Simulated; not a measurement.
Input

```
crystal:
  lattice:
    - [6.08794691, 0.0, 0.0]
    - [-3.04397345, 5.27231668, 0.0]
    - [0.0, 0.0, 3.66756806]
  atoms:
    - { symbol: K, position: [0.33333333, 0.66666667, 0.0] }
    - { symbol: K, position: [0.66666667, 0.33333333, 0.0] }
    - { symbol: Sn, position: [0.0, 0.0, 0.0] }
    - { symbol: O, position: [0.5, 0.0, 0.5] }
    - { symbol: O, position: [0.5, 0.5, 0.5] }
    - { symbol: O, position: [0.0, 0.5, 0.5] }
basis:
  ecutwfc: 420
kpoints:
  mp_grid: { grid: [6, 6, 10] }
hamiltonian:
  xc: pbe
scf:
  occupations: { method: gaussian, width: 0.1 }
output:
  forces: true
  stress: true
  eigenvalues: true
  write_density: true
  write_potential: true
  elf: true
  volumetric_format: npy
relax:
  adjacent_minimum: "off"
  f_tol: 0.01
  max_steps: 80
  cell: { stress_tol: 0.05 }
```

Command:

```sh
dft run input.yaml --threads 1 --pin off --max-ram 2560MiB --backend cpu --events-out ev --progress --plain --runs-dir out
```

Below, planes, directions and counts refer to the conventional cell (a = 6.09 Å, b = 6.09 Å, c = 3.75 Å, α = 90.00°, β = 90.00°, γ = 120.00°).

The fields are those of the run's last geometry, not of the input's.

Space group P6/mmm; a structure generated by program, which may or may not match a known phase.

Level of theory: DFT PBE, scalar-relativistic, plane waves, PAW.

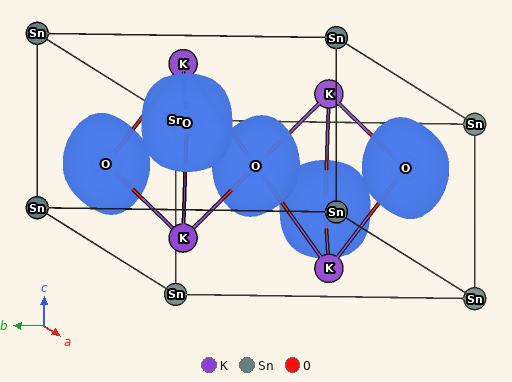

K$_{2}$SnO$_{3}$. Isosurface of the ELF at 0.65 (blue), seen at an oblique angle. Core shells and regions of very low density are left out. Sticks mark near contacts.

In a PAW calculation such maps are meaningful between the atoms, not at the nuclei.

### What do the ELF domains correspond to?

The surface consists of three regions wrapped around O (the valence shell of each), counted in one cell of 6 atoms. Regions shared between cells count once. Profiles from the grid: K–O (2.57 Å): the ELF is about 0.05 at the midpoint (no localised pair shows between them). K–Sn (3.52 Å): the ELF is about 0.05 at the midpoint (no shared electron pair shows on this line).

### Metal or insulator at this level of theory?

It has no gap at the Fermi level in this calculation.

Timing: the PBE cell relaxation behind this (6 atoms in its input) took 83 s on one thread of Intel Xeon at 2.7 GHz, with a peak memory of 0.5 GiB. The host was shared, so the time is rough. The program was a development build.
